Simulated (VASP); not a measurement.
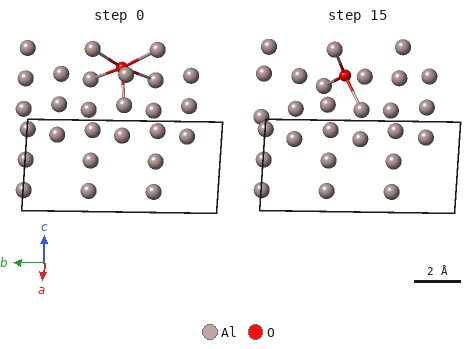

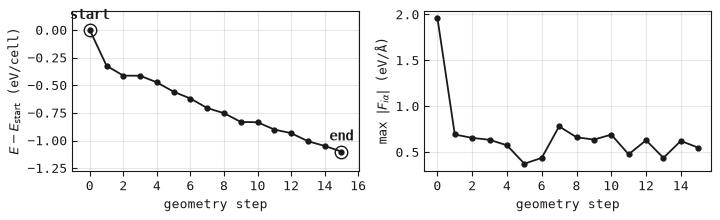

First and last geometry of a relaxation of a slab of composition Al27O, with the history of the run. The picture is a ball-and-stick view of the cell of the calculation, outlined in the plane, without the vacuum (origin shifted), seen from a free direction.

The run lets the atoms move in a fixed cell. 9 atoms are held fixed.

Computed with Kohn-Sham DFT of a periodic cell, PBE, VASP PAW PBE potentials, recommended in VASP 6.6.1.

Input file:
```
SYSTEM = Al27O
ALGO = Normal
EDIFF = 1E-6
EDIFFG = -0.08
ENCUT = 520
GGA = PE
IBRION = 2
ISIF = 2
ISMEAR = -1
LASPH = .True.
LCHARG = .False.
LREAL = Auto
LWAVE = .False.
NELM = 60
NSW = 45
PREC = Accurate
SIGMA = 0.1
```

Run as
```bash
cat potpaw_PBE.64/Al/POTCAR potpaw_PBE.64/O/POTCAR > POTCAR
mpirun -np 1 vasp_gam > vasp.out
```

Did the run converge, and what did it change?

Answer. The run was cut off at its time limit before the relaxation converged, so the last structure is only a point on the way. Over 15 geometry steps the energy falls by 1.100 eV per cell of the calculation. The largest force component goes from 2 to 0.55 eV/Å. The O atom moves most: 0.75 Å at 64° to the normal (−c side). Largest moves by element: O 0.75 Å, Al 0.40 Å. The cell stays as it was. Some distances before and after: Al–O 2.126 → 3.107 Å, Al–O 2.058 → 2.684 Å, Al–O 1.933 → 1.796 Å, Al–O 2.005 → 1.875 Å. Near contacts open, among them: Al–O (2.06 → 2.68 Å), Al–O (2.13 → 3.11 Å). Among the angles between lasting bonds that change: Al–O–Al 93.3° → 129.9°, Al–O–Al 96.8° → 113.6°, Al–O–Al 94.4° → 100.9°. It ran on 1 thread of AMD EPYC 7R13 Processor (Zen 3), with other jobs on the host.

The PBE relaxation behind this (28 atoms in its input) was stopped at its time limit after 33 min of wall time on one MPI rank of AMD EPYC 7R13 (Zen 3). The machine was shared, so the time is rough.
